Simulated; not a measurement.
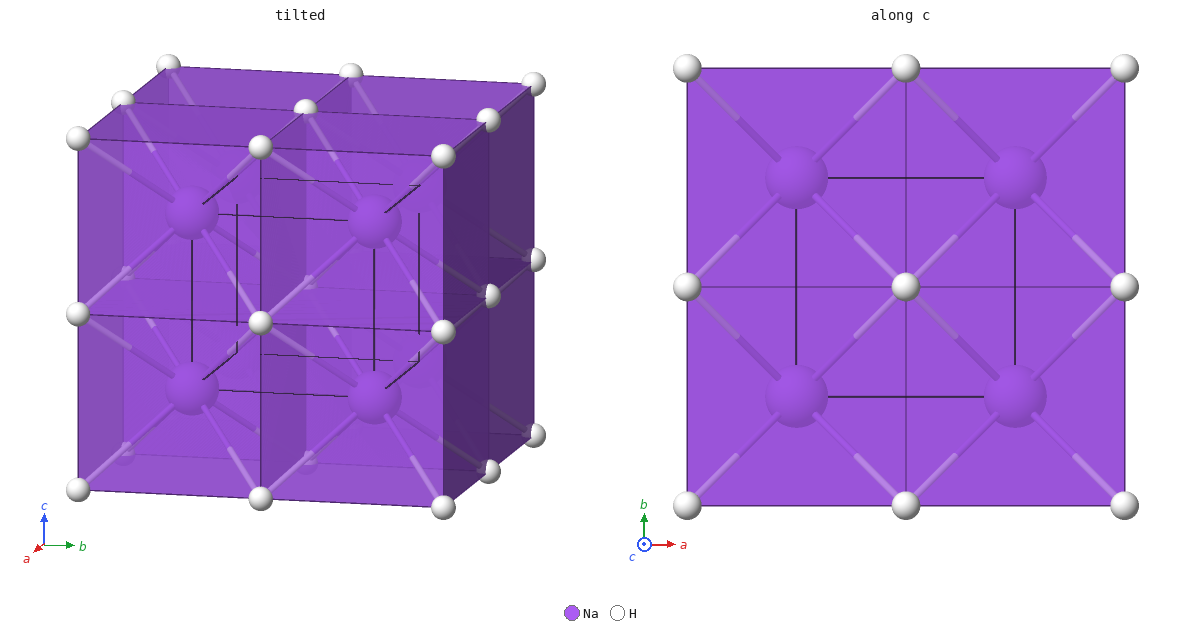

Shown here is a polyhedral view of the crystal, taken slightly off an axis and along the c axis. The edges of the conventional unit cell are marked. Some neighbours outside the box are added.

NaH, space group P4/mmm (No. 123), a = 2.932 Å, b = 2.932 Å, c = 2.793 Å, α = 90.00°, β = 90.00°, γ = 90.00°. Starting structure: a structure type filled with these elements by a generator (whether the compound takes this form wasn't checked). The cell was then strained or its atoms displaced on purpose. An electronic-structure calculation with the program was run on it.

This one geometry was computed with an electronic-structure code (DFT, plane waves, PAW) at three levels of theory: r2SCAN, PBE and HSE06. It was relaxed with r2SCAN and then strained.

> How does the band gap change with the level of theory?

PBE: a gap of 0.86 eV, indirect; r2SCAN: a gap of 1.42 eV, indirect; HSE06: a gap of 1.72 eV, indirect.

> Collect the results in a table.

| level | cutoff (eV) | k-mesh of the run's cell | gap (eV) | pressure (GPa) |
| --- | --- | --- | --- | --- |
| r2SCAN | 500 | 8×8×8 | 1.42 | 1.4 |
| PBE | 420 | 8×8×8 | 0.86 | 2.3 |
| HSE06 | 420 | 6×6×6 | 1.72 | 1.7 |

Gaps are taken on the k-mesh, the band path or extra points of each run.

Wall times with 2 atoms in the input: PBE single point, 1.9 s; r2SCAN single point, 4.4 s; HSE06 single point, 41 s. They ran on 4 threads (processor not recorded). Launch command: `dft run input.yaml --threads 4 --pin off --max-ram 3686MiB --backend cpu --events-out ev --progress --plain --runs-dir out`. The times give a sense of scale, and aren't a controlled comparison. The program was a development build.
